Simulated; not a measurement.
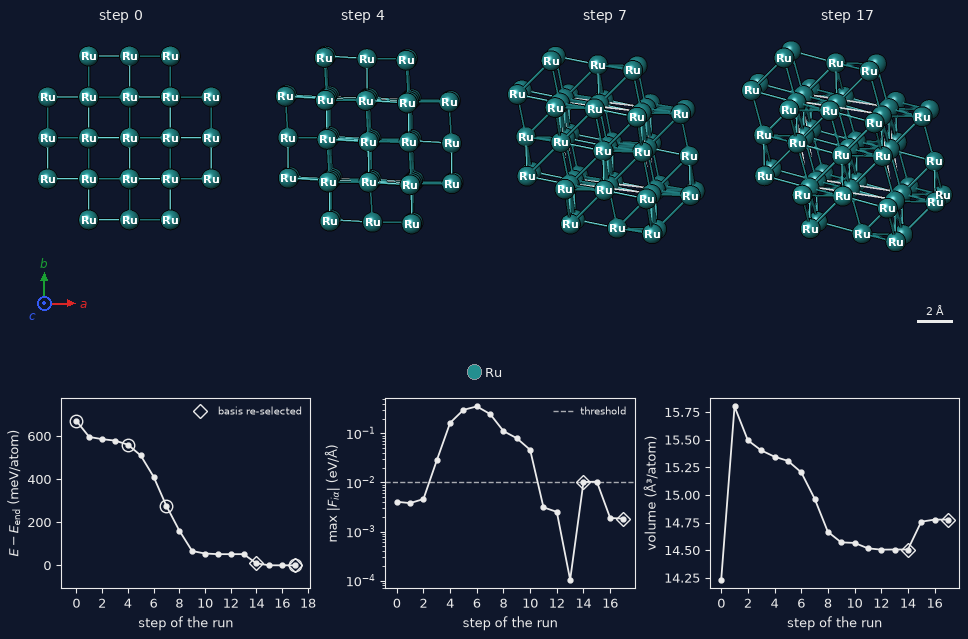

Frames of a relaxation of a crystal of Ru (a generated structure, set up in I4_1/amd), marked on the history of the run. Style: ball-and-stick. Shown: the conventional cell (2 times the calculation's cell), along the c axis. Lengths and directions refer to the drawn axes.

Phase: beta-Sn type.

Method: DFT, PBE, plane waves (420 eV) with PAW, scalar-relativistic.

Input
```yaml
crystal:
  lattice:
    - [-2.3533498774, 2.3533498774, 1.2849290331]
    - [2.3533498774, -2.3533498774, 1.2849290331]
    - [2.3533498774, 2.3533498774, -1.2849290331]
  atoms:
    - { symbol: Ru, position: [0.0, 0.0, 0.0] }
    - { symbol: Ru, position: [0.75, 0.25, 0.5] }
hamiltonian:
  xc: pbe
  pseudopotentials:
    kind: paw
    paw:
      Ru: "pseudopotentials/Ru.paw"
basis:
  ecutwfc: 420
  fft_grid_basis: typed
kpoints:
  mp_grid: { grid: [14, 14, 10], shift: [0, 0, 0] }
magnetization:
  spin_polarized: false
scf:
  occupations: { method: fermi_dirac, width: 0.1 }
relax:
  max_steps: 60
  f_tol: 0.01
  cell: {}
```

Run as
```bash
dft run input.yaml --threads 1 --pin off --max-ram 3584MiB --backend cpu --events-out ev --progress --plain --runs-dir out
```

Describe the path.

Answer. The largest moves relative to the cell, 0.15 Å, are those of Ru1 and Ru2. Ru1 goes along [1 −1 0]. Cell: a = b 4.707 → 5.021 Å (+6.7 %), c 2.570 → 2.728 Å (+6.2 %), α 90.0° → 105.8°, β 90.0° → 105.8°, γ 90.0° → 105.7°. Volume +3.8 %. Among the contacts that change: Ru1–Ru1 3.568 → 2.706 Å, Ru1–Ru2 3.042 → 2.561 Å, Ru1–Ru2 (another image) 2.439 → 2.676 Å, Ru1–Ru1 (another image) 2.570 → 2.728 Å. New near contacts form: Ru1–Ru1 (3.57 → 2.71 Å), Ru2–Ru2 (3.57 → 2.71 Å). Among the angles between lasting bonds that change: Ru2–Ru1–Ru2 94.0° → 60.7°, Ru1–Ru1–Ru2 74.7° → 57.8°, Ru1–Ru1–Ru2 105.3° → 122.2°. The space group (tolerance 0.01 Å) goes from I4_1/amd (No. 141) to Cmcm (No. 63). After 15 accepted moves (17 points after the start) the energy has fallen by 671 meV per atom. The largest force component goes from 0.004 to 0.0018 eV/Å. The pressure goes from 22.31 to 0.00 GPa. At 2 points the geometry stayed and the basis and grid were re-selected for the new cell (energy shift of 42.7 meV per atom at most each time). Energy changes below include the shifts from bases selected anew. From step 0 to 4: Ru atoms move most (0.03 Å), volume +7.8 %, energy −110 meV per atom. From step 4 to 7: Ru atoms move most (0.07 Å), volume −2.5 %, energy −285 meV per atom. From step 7 to 17: Ru atoms move most (0.04 Å), volume −1.3 %, energy −276 meV per atom.

| step | E − E(0), meV/atom | largest force component, eV/Å | pressure, GPa | volume, Å³/atom | note |
| --- | --- | --- | --- | --- | --- |
| 0 | 0.00 | 0.0040 | 22.31 | 14.233 |  |
| 1 | -74.65 | 0.0038 | -5.79 | 15.802 |  |
| 2 | -84.90 | 0.0046 | -1.27 | 15.495 |  |
| 3 | -91.63 | 0.0283 | 0.50 | 15.404 |  |
| 4 | -110.32 | 0.1642 | 1.51 | 15.347 |  |
| 5 | -160.33 | 0.3015 | 0.46 | 15.309 |  |
| 6 | -258.96 | 0.3544 | -0.97 | 15.206 |  |
| 7 | -395.14 | 0.2480 | -0.46 | 14.969 |  |
| 8 | -509.32 | 0.1114 | 2.27 | 14.666 |  |
| 9 | -604.44 | 0.0797 | -0.04 | 14.571 |  |
| 10 | -615.95 | 0.0462 | -1.56 | 14.567 |  |
| 11 | -618.93 | 0.0031 | -0.16 | 14.518 |  |
| 12 | -618.97 | 0.0025 | 0.00 | 14.505 |  |
| 13 | -618.97 | 0.0001 | 0.00 | 14.507 |  |
| 14 | -661.69 | 0.0102 | 4.87 | 14.507 | same geometry, new basis |
| 15 | -670.70 | 0.0104 | 0.31 | 14.758 |  |
| 16 | -670.82 | 0.0019 | 0.03 | 14.777 |  |
| 17 | -670.93 | 0.0018 | 0.00 | 14.777 | same geometry, new basis |

Cost: the PBE relaxation behind this (2 atoms in its input) took 7 min (wall time) on one thread of Intel Xeon Platinum 8259CL (Skylake/Cascade Lake). The host was shared with other jobs. The program was a development build.
